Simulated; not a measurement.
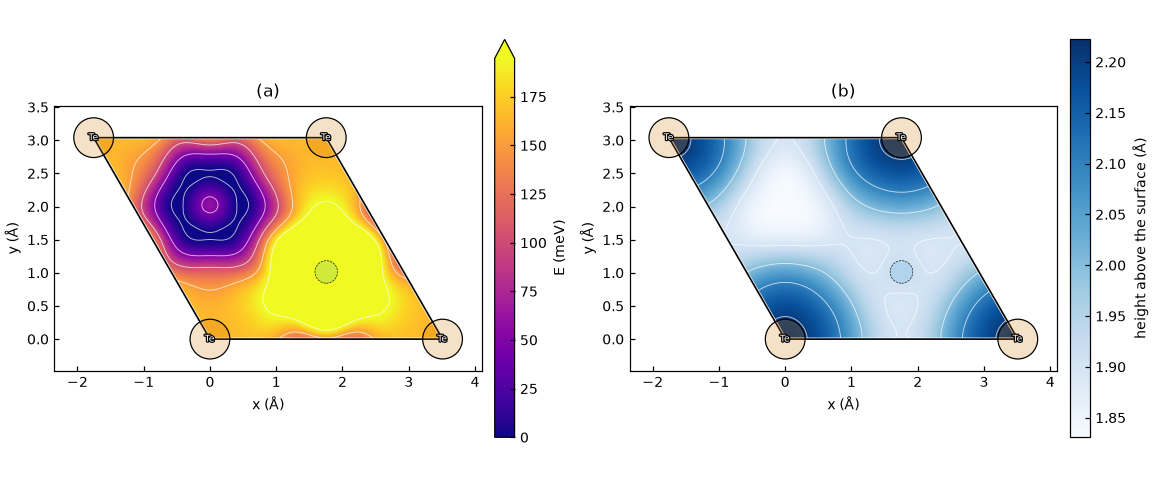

S on a two-dimensional sheet of Te₂W of the 1H type (3 atoms of substrate and one adsorbate in a 1 × 1 cell). 
- S is moved over the surface cell; relaxed at each place: the height of the adsorbate's atoms; substrate rigid; the origin of the map has the adsorbate above Te2.
- Places are given modulo a cell vector. The map is drawn in real space over the plane of the surface.
- The scan uses a 6 × 6 grid; 10 points were computed and 26 follow by symmetry.
- Energies: meV, counted from the lowest grid point.
- With one adsorbate in each 1 × 1 cell, its nearest image is 3.5 Å away, so neighbouring adsorbates interact.
- Computed with DFT PBE+D3(BJ), scalar-relativistic, plane waves, PAW. Settings: cutoff 420 eV, k-mesh 9×9×1, gaussian smearing 0.05 eV, spin-polarised.

Panel (a) is the energy and panel (b) the computed height above the surface on the same grid.

Drawn: a smooth colour map with a few white contour lines, labelled circles for the atoms of the top layer and small ones for the second layer, the outline of one cell of the plane, one colour for all values above the top of the scale. Between grid points the surface is interpolated.

How does the height above the surface vary over the map, and what is it at the lowest grid point?

It runs from 1.83 Å at a threefold hollow, (2/6, 4/6) of the cell vectors to 2.22 Å at the top site over a surface Te atom, (0/6, 0/6) of the cell vectors. At the lowest grid point, (1/6, 3/6) of the cell vectors [nearest 1 Te at 2.43 Å], it is 1.87 Å.

| second ↓, first → | 0/6 | 1/6 | 2/6 | 3/6 | 4/6 | 5/6 |
| --- | --- | --- | --- | --- | --- | --- |
| 5/6 | 2.16 | 2.05 | 1.87 | 1.87 | 2.05 | 2.16 |
| 4/6 | 2.00 | 1.87 | 1.83 | 1.87 | 2.00 | 2.04 |
| 3/6 | 1.90 | 1.87 | 1.87 | 1.90 | 1.90 | 1.90 |
| 2/6 | 2.00 | 2.05 | 2.00 | 1.90 | 1.92 | 1.90 |
| 1/6 | 2.16 | 2.16 | 2.04 | 1.90 | 1.90 | 2.04 |
| 0/6 | 2.22 | 2.16 | 2.00 | 1.90 | 2.00 | 2.16 |

PAW datasets: the set soft_1.

Time and hardware: the run behind this (4 atoms in its input) took 21 min (wall time) on one thread of AMD EPYC 7R43 (Zen 3). Command: `dft run input.yaml --threads 1 --pin off --max-ram 3072MiB --backend cpu --events-out ev --progress --plain --runs-dir out`. The host was shared, and the program was a development build.
